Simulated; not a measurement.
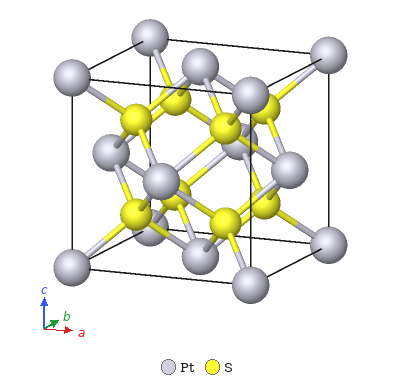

Structure drawing (ball-and-stick), viewed slightly off an axis. The conventional unit cell is outlined; an atom on or near a face, edge or corner is repeated at each equivalent position. Cell: a = 5.97 Å, b = 5.97 Å, c = 5.97 Å, α = 90.00°, β = 90.00°, γ = 90.00°.

The cell started as a structure type filled with these elements by a generator (whether the compound takes this form wasn't checked). Earlier steps of the study may have refined or changed the cell and positions. A calculation with the program used it as input.

> Describe the arrangement of the atoms.

It has the composition PtS₂. Its lattice is face-centred cubic, its space group Fm-3m (No. 225). The structure type is fluorite (CaF₂ type). Content of the cell: 4 Pt, 8 S (Z = 4). Around each Pt lie eight S in a cubic arrangement at about 2.6 Å. The neighbours of S are four Pt in a tetrahedral arrangement at about 2.6 Å. The bonds build a three-dimensional framework.

All computed values are from DFT PBE, scalar-relativistic, plane waves, PAW. Settings: an energy cutoff of 420 eV, k-points about 0.13 Å⁻¹ apart, Gaussian smearing of 0.1 eV, no spin polarisation.

> Is it conducting or gapped at this level?

A metal: bands cross the Fermi level.

> State the Bader charges by element.

Pt +0.34 e; S -0.17 e.

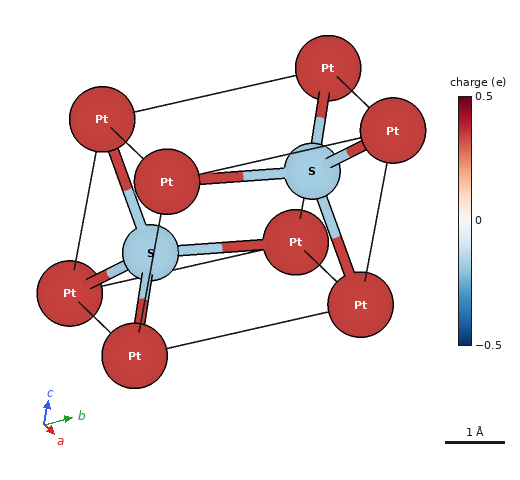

The atoms coloured by those charges. The run's cell of 3 atoms is drawn, so axes and origin can differ from the first picture.

> Do the forces and the stress vanish for this geometry?

Yes. All forces vanish to within 0.01 eV/Å. The pressure is 0.0 GPa, close to zero.

Time and hardware: the PBE single point behind this (3 atoms in its input) took 50 s on one thread of Arm Neoverse N1, with a peak memory of 0.39 GiB. The command was `dft run input.yaml --threads 1 --pin off --max-ram 2048MiB --backend cpu --events-out ev --progress --plain --runs-dir out`. The host was shared with other jobs. The program was a development build.
